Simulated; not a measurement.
## Single-point calculation, with input and output: AlGaP₂

- system: AlGaP₂ (R3m, 8 atoms in the cell)
- method: DFT, r2SCAN, plane waves, PAW

The structure was built on a prototype by a generator; it need not be a known phase. The run did not end well. The geometry comes from this level: r2SCAN.

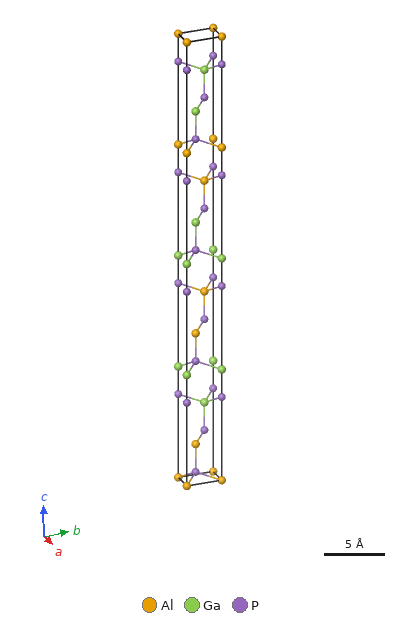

Fig. 1: The input geometry (ball-and-stick view of the cell 3 times as large as that of the calculation, set on its symmetry axes, seen slightly off an axis). An atom can appear more than once, as a periodic image.

**Input**
```yaml
crystal:
  lattice:
    - [1.9325483083, 1.1157572861, 12.6201814774]
    - [-1.9325483083, 1.1157572861, 12.6201814774]
    - [0.0, -2.2315145721, 12.6201814774]
  atoms:
    - { symbol: Al, position: [1.0001165613, 0.0001165613, 0.0001165613] }
    - { symbol: Al, position: [0.2498222355, 0.2498222355, 0.2498222355] }
    - { symbol: Ga, position: [0.4998342538, 0.4998342538, 0.4998342538] }
    - { symbol: Ga, position: [0.7501744469, 0.7501744469, 0.7501744469] }
    - { symbol: P, position: [0.3125319191, 0.3125319191, 0.3125319191] }
    - { symbol: P, position: [0.5623629535, 0.5623629535, 0.5623629535] }
    - { symbol: P, position: [0.8124850419, 0.8124850419, 0.8124850419] }
    - { symbol: P, position: [0.0626725878, 0.0626725878, 0.0626725878] }
kpoints:
  mp_grid: { grid: [6, 6, 6] }
hamiltonian:
  xc: r2scan
scf:
  occupations: { method: fixed }
dielectric: {}
```

Run on 4 threads of Arm Neoverse V2, 24 GiB of memory available, shared host.

Launched with:
```bash
dft run input.yaml --threads 4 --pin off --max-ram 6451MiB --backend cpu --events-out ev --progress --plain --runs-dir out
```

**The program's output**
```
Engine: dft, aarch64-unknown-linux-gnu
Pseudopotentials: kind: paw
Pseudopotential: Al, paw, valence charge 3, recommended cutoff 500 eV (meta_gga), Al.paw
Pseudopotential: Ga, paw, valence charge 13, recommended cutoff 500 eV (meta_gga), Ga.paw
Pseudopotential: P, paw, valence charge 5, recommended cutoff 500 eV (meta_gga), P.paw
Functional definition: r2SCAN
  parameter k0 = 0.174
  parameter k1 = 0.065
  parameter a1 = 4.9479
  exchange = r2scan_x(k0 = k0, k1 = k1, a1 = a1)
  correlation = r2scan_c
Crystal: 8 atoms, lattice volume = 163.274 Å³
Basis set: ecut = 500 eV, 4151 PW (Γ), exchange–correlation on 384×384×384 points (64 copies of the dense FFT grid, shifted against one another)
Bands: 34, of which v1, the nominal top of the filled ones, is band 26 counted from 1 (25 counted from 0)
Symmetry: 6 space group operations
k-points: 68 of 216 (irreducible under 2 space group operations, time reversal used)
Non-local potential: Al, projectors of the file, l = 0: 2, l = 1: 2, l = 2: 1
Non-local potential: Ga, projectors of the file, l = 0: 2, l = 1: 2, l = 2: 3, l = 3: 1
Non-local potential: P, projectors of the file, l = 0: 2, l = 1: 2, l = 2: 2
PAW form: soft (Blöchl's): semilocal exchange-correlation on the pseudo side does not see the compensation charge
PAW frozen core: Al, regenerated for the run's functional (the file was generated under x = pbe(κ = 0.804, μ = 0.2195149727645171), c = pbe(β = 0.06672455060314922))
PAW frozen core: Ga, regenerated for the run's functional (the file was generated under x = pbe(κ = 0.804, μ = 0.2195149727645171), c = pbe(β = 0.06672455060314922))
PAW frozen core: P, regenerated for the run's functional (the file was generated under x = pbe(κ = 0.804, μ = 0.2195149727645171), c = pbe(β = 0.06672455060314922))
PAW one-centre angular grid: Al, 302 points (default); XC on 160 Gauss nodes
PAW one-centre angular grid: Ga, 590 points (default); XC on 160 Gauss nodes
PAW one-centre angular grid: P, 302 points (default); XC on 160 Gauss nodes
Initial density: superposition of atomic densities (neutral atoms: chi_scale 0, normalization atom), corrected by the library's trained network
Initial wavefunctions: pseudopotential atomic-orbital guess
Functional: x = r2scan, c = r2scan; τ floored in thin density (d = 2e-4 eV/Å³)
SCF iter   1: F=—  HF=-11702.992203 eV  |F-HF|=—  |Δ(HF+E_count)|=         —  Δρ=6.13e-3  dr2=4.94e-2  dr2_τ=4.03e-2  ethr=1.77e-3  ⟨swp⟩=6.0  Hψ=9617  notcnv=0  defer=398
preconditioner: auto → Resta (q_TF=auto, 2.255 Å⁻¹)  ε∞=3.6  [insulator: Δε(μ)=1.801 eV  Ē_g=13.028 eV  n_scr=38 (ndim 8)  ℏωp=21.0 eV  f_vac=0.000  ε∞_Penn≈3.6]
SCF iter   2: F=—  HF=-11703.071133 eV  |F-HF|=—  |Δ(HF+E_count)|=   7.89e-2  Δρ=2.26e-3  dr2=6.88e-3  dr2_τ=2.03e-4  ethr=9.50e-5  ⟨swp⟩=3.1  Hψ=4912  notcnv=0  defer=408
SCF iter   3: F=—  HF=-11703.070338 eV  |F-HF|=—  |Δ(HF+E_count)|=   7.95e-4  Δρ=1.70e-3  dr2=3.09e-3  dr2_τ=3.55e-5  ethr=1.32e-5  ⟨swp⟩=2.0  Hψ=3995  notcnv=0  defer=408
SCF iter   4: F=—  HF=-11703.070382 eV  |F-HF|=—  |Δ(HF+E_count)|=   4.32e-5  Δρ=4.16e-4  dr2=3.67e-4  dr2_τ=5.12e-6  ethr=5.95e-6  ⟨swp⟩=3.1  Hψ=3986  notcnv=0  defer=408
SCF iter   5: F=—  HF=-11703.070320 eV  |F-HF|=—  |Δ(HF+E_count)|=   6.12e-5  Δρ=8.61e-5  dr2=1.43e-5  dr2_τ=4.20e-7  ethr=7.05e-7  ⟨swp⟩=3.0  Hψ=3981  notcnv=0  defer=408
SCF iter   6: F=—  HF=-11703.070323 eV  |F-HF|=—  |Δ(HF+E_count)|=   2.61e-6  Δρ=2.44e-5  dr2=2.53e-6  dr2_τ=8.94e-8  ethr=2.76e-8  ⟨swp⟩=2.2  Hψ=3061  notcnv=0  defer=408
SCF iter   7: F=—  HF=-11703.070257 eV  |F-HF|=—  |Δ(HF+E_count)|=   6.59e-5  Δρ=6.18e-6  dr2=9.71e-8  dr2_τ=9.73e-10  ethr=4.87e-9  ⟨swp⟩=2.5  Hψ=3128  notcnv=0  defer=405
SCF iter   8: F=—  HF=-11703.070257 eV  |F-HF|=—  |Δ(HF+E_count)|=   5.67e-8  Δρ=3.59e-6  dr2=1.85e-8  dr2_τ=2.04e-10  ethr=1.87e-10  ⟨swp⟩=2.0  Hψ=3881  notcnv=0  defer=403
SCF iter   9: F=—  HF=-11703.070257 eV  |F-HF|=—  |Δ(HF+E_count)|=   1.55e-8  Δρ=8.78e-7  dr2=1.36e-9  dr2_τ=9.49e-11  ethr=3.56e-11  ⟨swp⟩=2.0  Hψ=3884  notcnv=0  defer=401
SCF iter  10: F=-11703.070257 eV  HF=-11703.070257 eV  |F-HF|=0.00e0  |Δ(HF+E_count)|=  1.00e-10  Δρ=1.79e-7  dr2=7.39e-11  dr2_τ=6.99e-12  ethr=1.00e-12  ⟨swp⟩=12.0  Hψ=12739  notcnv=0
SCF 1 converged in 10 iterations: F = -11703.070257 eV  dr2 = 7.39e-11
  greatest PAW one-centre occupation: 0.993 electrons in one spin orbital (limit 2), on the Ga atom at site 2 (counted from 0), in its partial waves of l = 2
```

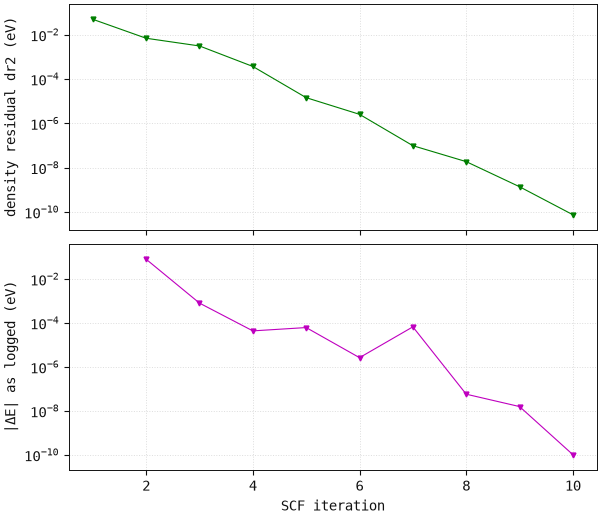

Fig. 2: Convergence of the self-consistent field: density residual dr2 and size of the energy change against the SCF iteration. The run ended after 10 iterations.

```
NSCF: frozen V_eff on 5 k-points
DFPT response loops at Γ: preconditioner auto → Resta (q_TF=auto, 2.255 Å⁻¹)  ε∞=5.7 (no band partly filled); β = 1.00, the filter's whole step (`scf.mixing.beta` (0.50) is not read by the response loops at its default; to damp them type it under 1.00, their step now; it binds the ground state too); Broyden in place of MSR1
WARN: field response: the 6×6×6 k-mesh looks too coarse for the field response at k = (0.0000, 0.0000, 0.0000), direct gap 2.373 eV: take ε∞, Z* and everything formed from them as unconverged in the mesh. The response there varies over an interband length of 2.30 Å as this mesh's differences read it, which a coarse mesh reads short; the mesh's real-space period, 23.2 Å, is under 14 times that, 32.2 Å: for the points inside a basis there was no room: the run's memory limit does not hold the making of the basis; else type a denser kpoints.mp_grid, and compare
```

**What the run reported**

- outcome: stopped at the time limit
- space group (tolerance 0.01 Å): R3m (160)
- wall time: 4.6 min (CPU time 18 min)
- peak memory: 5.9 GiB

**Diagnosis**

The run was cut off by its time limit, so the output is incomplete. The program warns: the k-point mesh is coarse for the field response.
